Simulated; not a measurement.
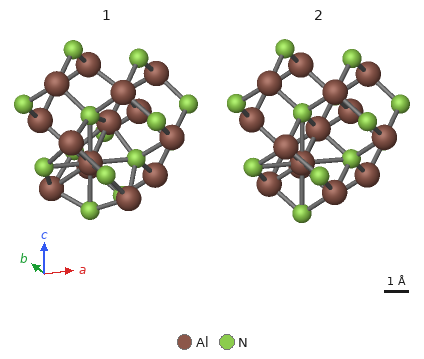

Two geometries of a defect cell of composition Al$_{33}$N$_{32}$, drawn at one scale. One is the start of a relaxation, the other its converged end. A ball-and-stick model of the atoms within 4.2 Å of the atom that moves most (axes of the cell of the calculation (origin shifted)), seen slightly off an axis.

Method: DFT, PBEsol, PAW, plane waves. (plane-wave cutoff 420 eV; k-point mesh 1 × 1 × 1; mesh shifted by (0.25, 0.25, 0.25); collinear spin; atoms relaxed in a fixed cell; force threshold 0.03 eV/Å; at most 80 steps)

Which one is relaxed?

Answer. Structure 1 is the relaxed one. The energy falls by 9.178 eV per cell of the calculation in 7 accepted moves (9 points after the start). The largest force component goes from 7.6 to 0.025 eV/Å. The line search rejected the trial steps at points 4, 6 of the run, counted from 0. The largest moves, 0.36 Å, are those of Al atoms. By element the largest moves are Al 0.36 Å, N 0.24 Å. The cell doesn't change. Among the contacts that change: Al–Al 1.882 → 2.240 Å, Al–N 2.230 → 2.048 Å, Al–N 2.197 → 2.046 Å, Al–N 2.208 → 2.072 Å. Bond angles that change, for instance: Al–N–Al 106.7° → 134.5°, Al–N–Al 107.9° → 134.6°, Al–N–Al 109.5° → 135.4°. The program noted that the starting moments weren't kept.

Timing: a run of the PBEsol relaxation behind this (65 atoms in its input) took 78 s (wall time) on 8 threads of Intel Xeon Platinum 8259CL. Command: `dft run in.yaml --threads 8 --pin off --max-ram 13300MiB --runs-dir r --events-out ev --progress --plain`. The host was shared, and the program was a development build.
